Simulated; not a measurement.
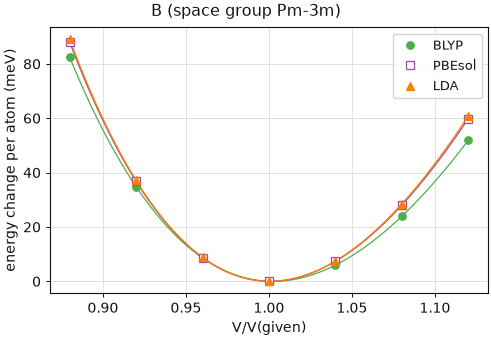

The picture above shows the energy change per atom against V/V(given), with one curve for each functional, for B (space group Pm-3m).

Method: plane-wave DFT, scalar-relativistic PAW made under PBE with cores redone for the functional, no dispersion; the given relaxed cell is scaled uniformly, energy at zero smearing counts from the unscaled cell, pressure at the given Fermi-Dirac smearing is positive in compression. All runs: no spin polarisation.

```json
{"setting": "wave cutoff", "value": "420 eV"}
{"setting": "smearing width", "value": "0.1 eV"}
```

Settings that differ: BLYP: k mesh 18×18×18; PBEsol: k mesh 19×19×19; LDA: k mesh 19×19×19; V(given) differs: BLYP 6.92 Å³/atom, PBEsol 6.61 Å³/atom, LDA 6.47 Å³/atom.

Order the curves by fitted bulk modulus, smallest first.

BLYP 208, PBEsol 242, LDA 250 GPa.

Cost: 21 timed runs behind this needed 0.31 to 1.4 s of wall time each (median 0.63 s), on 2 threads of Arm Neoverse V2 (where recorded). Some hosts were shared, so the times are rough. The program was a development build.
